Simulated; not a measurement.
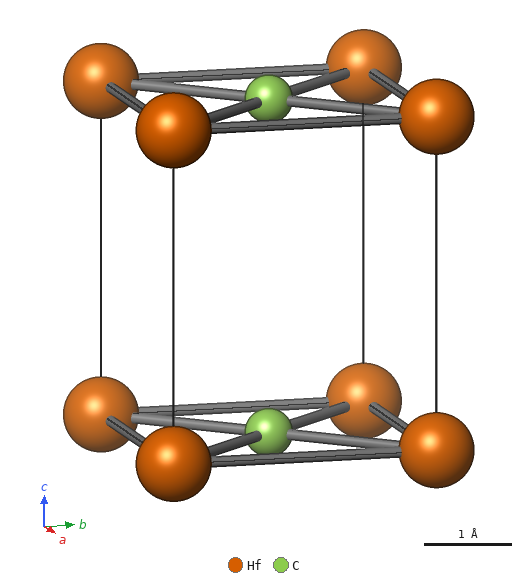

This ball-and-stick model is shown slightly off an axis. The lines enclose the conventional unit cell; boundary atoms appear with their images. Cell: a = 3.15 Å, b = 3.15 Å, c = 3.92 Å, α = 90.00°, β = 90.00°, γ = 90.00°.

The structure comes from a structure type filled with these elements by a generator (whether the compound takes this form wasn't checked). Earlier steps of the study may have refined or changed the cell and positions. A calculation with the program used it as input.

Question: What structure is drawn here?

Answer: Composition: HfC. Space group: P4/mmm (No. 123). Lattice: primitive tetragonal. There are 2 atoms in the cell: 1 Hf, 1 C. The neighbours of Hf are four Hf and four C (about 3.1 Å to Hf, 2.2 Å to C). The coordination shell of C holds four Hf in a square planar arrangement at about 2.2 Å. The contacts within bonding distance build HfC layers parallel to (001).

Setup: DFT PBE, scalar-relativistic, plane waves, PAW; cutoff 420 eV, an 18×18×14 k-point grid, Gaussian smearing of 0.1 eV, no spin polarisation.

Question: Is it a metal or an insulator at this level of theory?

Answer: No gap: in this calculation bands cross the Fermi level.

Question: State the Bader charges by element.

Answer: Hf +1.82 e; C -1.82 e.

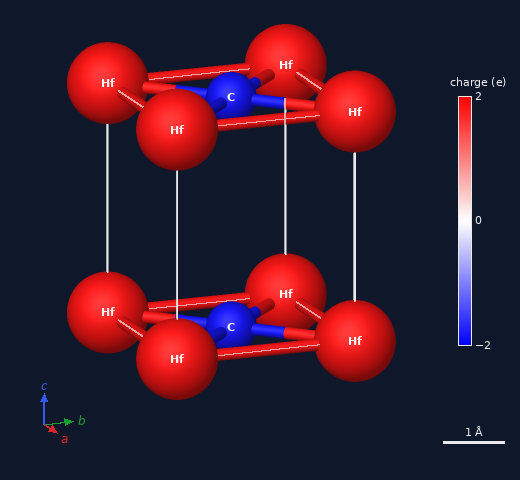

The atoms coloured by those charges. The run's cell of 2 atoms is drawn.

Question: Are forces and stress small enough to call this relaxed?

Answer: Yes. All forces vanish to within 0.01 eV/Å. The pressure is 0.0 GPa, close to zero.

Time and hardware: the PBE single point behind this (2 atoms in its input) took 47 s of wall time on one thread of Arm Neoverse V2, with a peak memory of 0.63 GiB. Command: `dft run input.yaml --threads 1 --pin off --max-ram 2048MiB --backend cpu --events-out ev --progress --plain --runs-dir out`. The host was shared, and the program was a development build.
